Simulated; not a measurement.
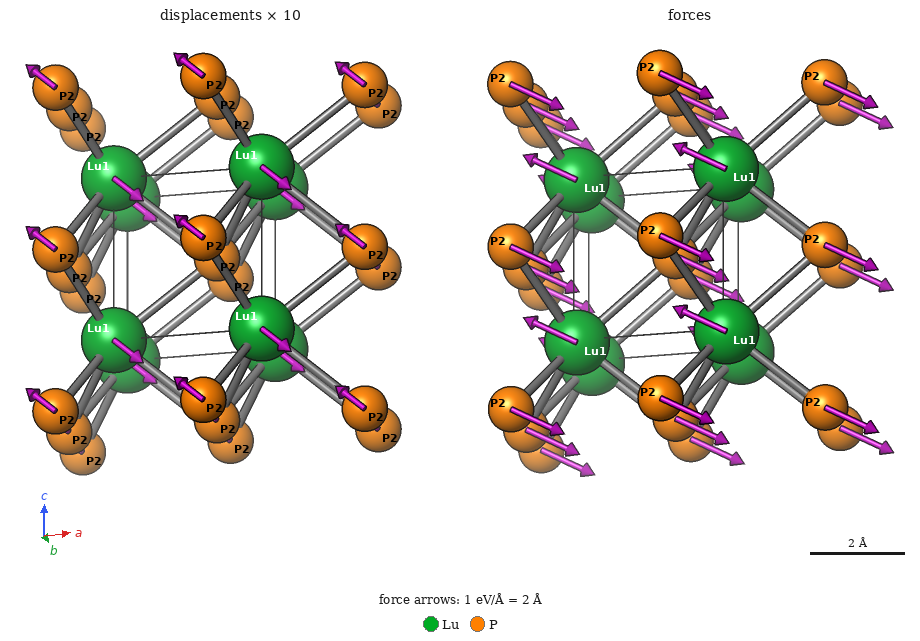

Left: crystalline LuP (built on the WC type), with purple arrows for the displacements applied to it (without the part that the change of the cell carries along). Right: the displaced structure with the computed forces. Besides, the cell is strained by +2.0 % roughly along [1 1 0], +0.4 % roughly along [0 1 3], −0.3 % along [2 −3 1] (volume +2.1 %). Style: ball-and-stick. Shown: the cell of the calculation, from a free direction.

Level of theory: DFT PBE, scalar-relativistic, plane waves, PAW. (plane-wave cutoff 420 eV; k-point mesh 10 × 10 × 10; occupations gaussian; smearing width 0.05 eV; no spin polarisation)

### Describe the distortion and the response.

Atoms are displaced by 0.09 Å relative to the cell: Lu1 0.09 Å roughly along [1 0 −1], P2 0.09 Å roughly along [−1 0 1]. No relaxation follows. Among the bonded contacts that change: Lu–P 2.808 → 2.672 to 2.980 Å. The space group (tolerance 0.01 Å) goes from P-6m2 (No. 187) to P1 (No. 1). The energy rises by 30.8 meV per atom. The pressure goes from 0.0 to −0.9 GPa. The principal stresses (compression positive) are 0.3 GPa roughly along [2 1 −3], −1.1 GPa along [2 1 1], −1.9 GPa along b. The largest forces, 0.68 eV/Å, act on Lu1 and P2; on Lu1 it points roughly along [−3 −1 1]. The forces mostly point back along the displacements (cosine −0.96). The metal becomes gapped: the gap on the k-mesh opens to 0.06 eV.

Wall time of the runs with 2 atoms in the input: PBE single point, 19 s; PBE cell relaxation, 29 s. They ran on 2 threads of Arm Neoverse V2. Launch command: `dft run input.yaml --threads 2 --pin off --max-ram 2662MiB --backend cpu --events-out ev --progress --plain --runs-dir out`. This isn't a like-for-like benchmark. The hosts were shared, and the program was a development build.
